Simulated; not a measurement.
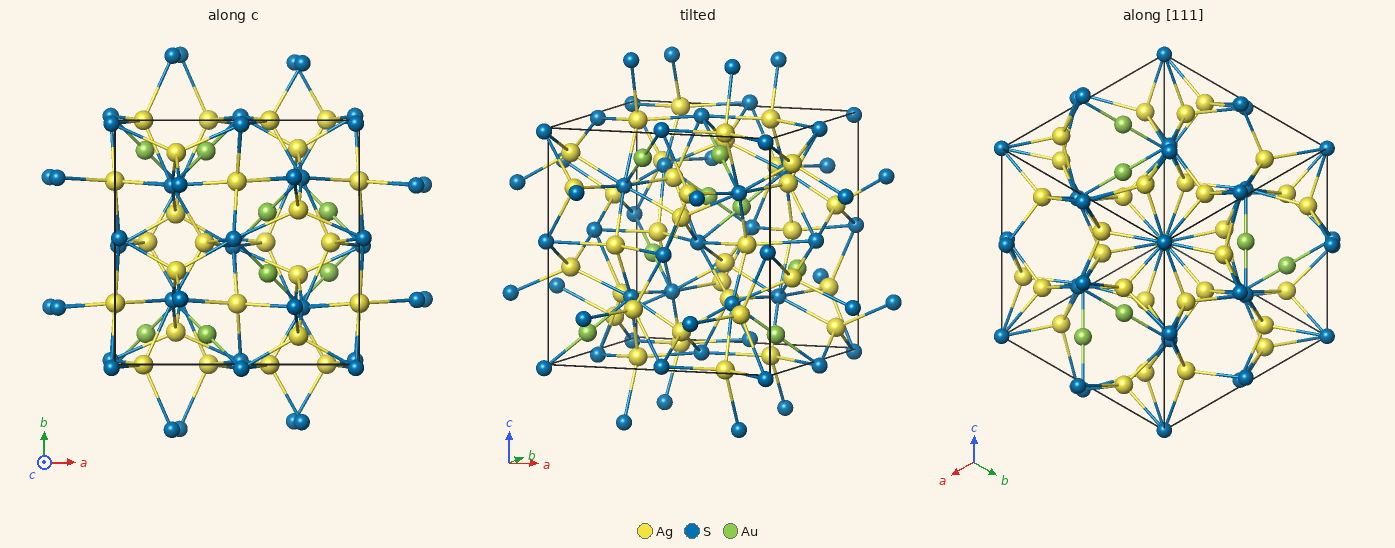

Figure: ball-and-stick view along the c axis, slightly off an axis and along [111]. The box is the conventional unit cell; atoms on or close to its faces, edges and corners are drawn wherever they repeat. A few atoms beyond the faces are included.

The composition is Ag₃AuS₂.

Question: To which atoms is each Ag bonded?

Answer: Each Ag has four S. Some metal-metal contacts may not be counted.

Question: Describe the coordination of S.

Answer: Six Ag and one Au.

Question: How is the structure connected?

Answer: The bonds build a three-dimensional framework.

Its origin is a structure as deposited in the Crystallography Open Database. Earlier steps of the study may have refined or changed the cell and positions. A calculation with the program used it as input.

Time and hardware: the run behind this (48 atoms in its input) took 2.2 min of wall time on 4 threads of Intel Xeon at 2.7 GHz, with a peak memory of 5.7 GiB. The host was shared, and the program was a development build.
